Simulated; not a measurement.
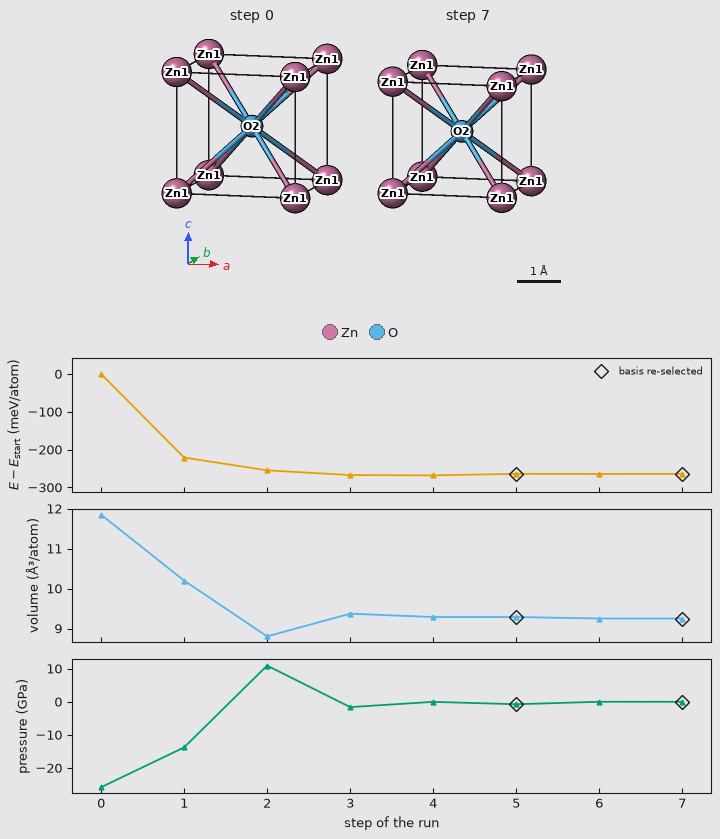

First and last geometry of a relaxation of a crystal of ZnO (built on the CsCl-221 type type), with the history of the run. The picture is a ball-and-stick view of the cell of the calculation, seen slightly off an axis.

Level of theory: DFT, PBEsol, plane waves, PAW.

The input:
```yaml
crystal:
  lattice:
    - [2.87237229, 0.0, 0.0]
    - [0.0, 2.87237229, 0.0]
    - [0.0, 0.0, 2.87237229]
  atoms:
    - { symbol: Zn, position: [0.0, 0.0, 0.0] }
    - { symbol: O, position: [0.5, 0.5, 0.5] }
kpoints:
  mp_grid: { grid: [8, 8, 8] }
hamiltonian:
  xc: pbesol
scf:
  occupations: { method: fermi_dirac, width: 0.03 }
relax:
  f_tol: 0.01
  cell: {}
  max_steps: 120
```

Launched with:
```bash
dft run input.yaml --threads 2 --pin off --max-ram 2211MiB --backend cpu --events-out ev --progress --plain --runs-dir out
```

> Did the run converge, and what did it change?

It converged. The energy falls by 264 meV per atom in 5 accepted moves (7 points after the start). All forces vanish by symmetry, so only the cell relaxes. Pressure: −25.81 GPa at the start and −0.01 GPa at the end. At 2 points the geometry stayed and the basis and grid were re-selected for the new cell (energy shift of 4.1 meV per atom at most each time). No atom moves by more than 0.005 Å relative to the cell. The drawn cell changes as follows: a = b = c 2.872 → 2.645 Å (−7.9 %); the volume changes by −21.9 %. Among the contacts that change: Zn1–O2 2.488 → 2.290 Å. The space group stays Pm-3m (No. 221). Cost: 1.9 s on 2 threads of Intel(R) Xeon(R) 6975P-C (Granite Rapids), on a shared host, peak memory 0.36 GiB.
